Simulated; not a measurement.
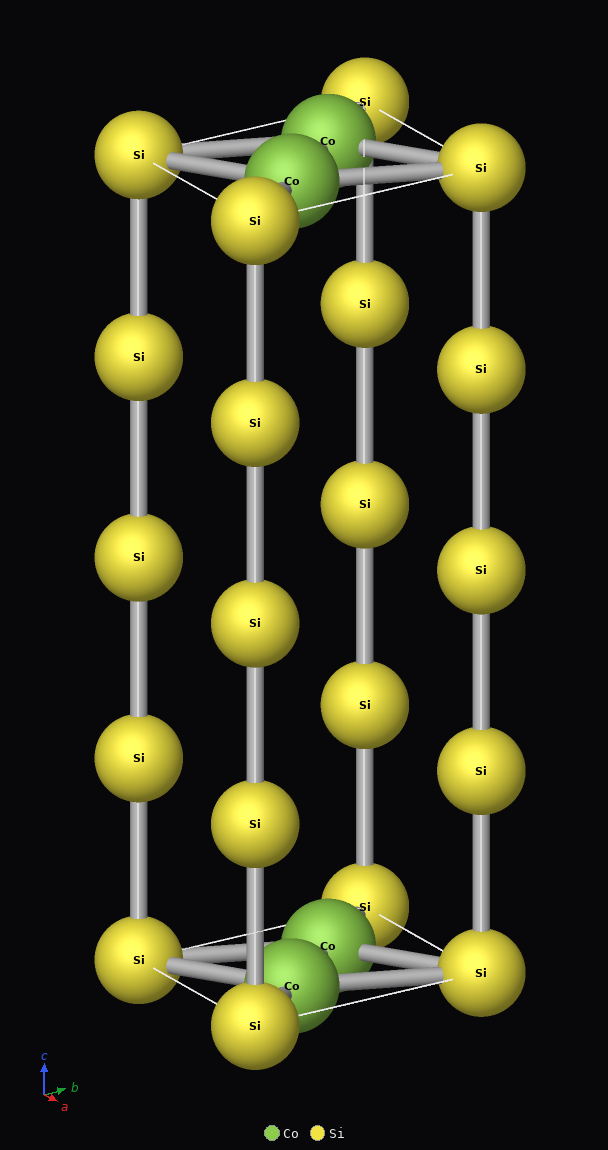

A ball-and-stick rendering, viewed slightly off an axis. One conventional unit cell is framed, with atoms on its boundary repeated. Cell: a = 4.00 Å, b = 4.00 Å, c = 9.43 Å, α = 90.00°, β = 90.00°, γ = 120.00°.

Provenance: a random cell made by a generator, so it need not be a real form of the compound. Earlier steps of the study may have refined or changed the cell and positions. It went into a calculation with the program.

### Describe the arrangement of the atoms.

The structure is one of CoSi₂. It is primitive hexagonal, space group P6/mmm (No. 191). With Z = 2, the cell contains 2 Co, 4 Si. The coordination, counted out to bonding distance, is Co 6 and Si 2 to 8 (mean 3.5).

Computed with an electronic-structure code, DFT PBE, scalar-relativistic, plane waves, PAW. Settings: a cutoff energy of 420 eV, k-grid 12×12×4, Gaussian smearing of 0.1 eV, collinear spins.

### Which atoms carry magnetic moments in this run, and how do they order?

The state reached is ferromagnetic. Sizes: Co 1.4 μB; net moment 2.7 μB in the run's cell of 6 atoms.

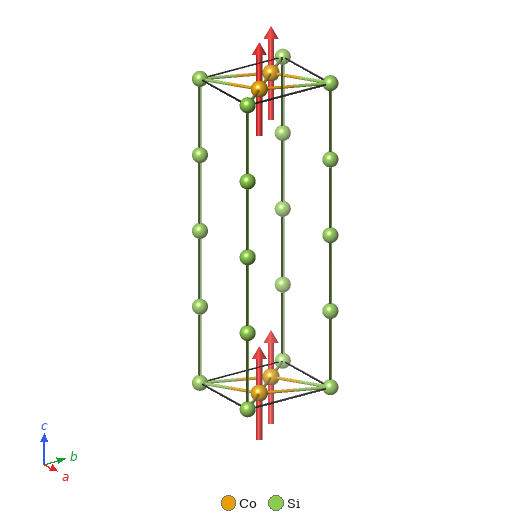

Site moments above 0.25 μB as arrows, small induced ones on non-metal atoms left out (red along the largest or up, blue against, purple across). The run's cell of 6 atoms is drawn.

### Is the electronic structure metallic or gapped?

No gap: in this calculation bands cross the Fermi level.

### Predict the Bader charges.

Co -0.07 e; Si -0.04 to +0.11 e.

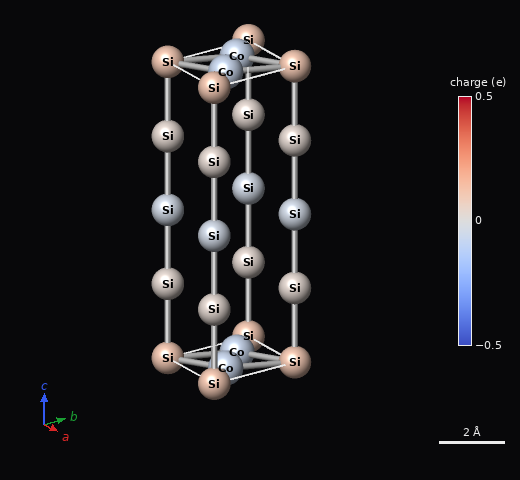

The atoms coloured by those charges. The run's cell of 6 atoms is drawn.

### Is the structure in equilibrium?

Yes. All forces vanish to within 0.01 eV/Å. The pressure is 0.0 GPa, close to zero.

The run behind this (6 atoms in its input, 3 SCF iterations) took 75 s of wall time on one thread of AMD EPYC 9R45 (Zen 5), with a peak memory of 0.83 GiB. Command: `dft run input.yaml --threads 1 --pin off --max-ram 2560MiB --backend cpu --events-out ev --progress --plain --runs-dir out`. The host was shared, and the program was a development build.
